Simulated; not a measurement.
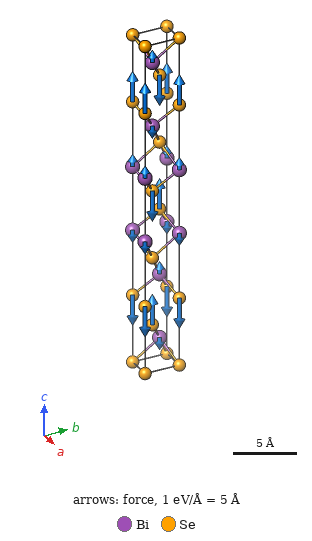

Starting geometry of crystalline Bi₂Se₃ (a generated structure, set up in R-3m) with the computed forces as blue arrows. Style: ball-and-stick. Shown: the conventional cell (3 times the calculation's cell), slightly off an axis. Lengths and directions refer to the drawn axes.

The calculation used an electronic-structure code, DFT, PBE, plane-wave PAW, default files, scalar-relativistic.

The input:
```yaml
crystal:
  lattice:
    - [1.924848249, 1.1113116547, 8.9560264713]
    - [-1.924848249, 1.1113116547, 8.9560264713]
    - [0.0, -2.2226233094, 8.9560264713]
  atoms:
    - { symbol: Bi, position: [0.5973248577, 0.5973248577, 0.5973248577] }
    - { symbol: Bi, position: [0.4026751423, 0.4026751423, 0.4026751423] }
    - { symbol: Se, position: [0.7954369594, 0.7954369594, 0.7954369594] }
    - { symbol: Se, position: [0.2045630406, 0.2045630406, 0.2045630406] }
    - { symbol: Se, position: [0.0, 0.0, 0.0] }
kpoints:
  mp_grid: { grid: [14, 14, 14] }
scf:
  occupations: { method: fermi_dirac, width: 0.05 }
hamiltonian:
  xc: pbe
  pseudopotentials: { kind: paw }
output:
  forces: true
  stress: true
  populations: true
  efg: { quadrupole_moments_barn: { Bi: -0.516 }, contact_densities: true }
relax:
  f_tol: 0.02
  max_steps: 60
```

Run as
```bash
dft run input.yaml --threads 1 --pin off --max-ram 3072MiB --backend cpu --events-out ev --progress --plain --runs-dir out
```

Q: Is this structure relaxed? If not, where do the atoms go?

A: It isn't relaxed: the largest force vector, on Se atoms, is 0.51 eV/Å. The final displacements follow the starting forces only in part (cosine between the two patterns 0.84). The largest moves, 0.052 Å, are those of Se3 and Se4. Se3 goes along +c. Largest moves by element: Se 0.052 Å, Bi 0.010 Å. The cell doesn't change. Among the contacts that change: Bi1–Se4 2.737 → 2.762 Å, Bi1–Se5 2.900 → 2.907 Å. The space group stays R-3m (No. 166). After 2 accepted moves (4 points after the start) the energy has fallen by 4.8 meV per atom. The largest force component goes from 0.51 to 0.017 eV/Å. The line search rejected the trial step at point 1 of the run, counted from 0. 1 step only repeated the SCF at the same geometry.

The run behind this (5 atoms in its input) took 3.2 min of wall time on one thread of Intel Xeon 6975P-C (Granite Rapids), with a peak memory of 1.5 GiB. The host was shared with other jobs. The program was a development build.
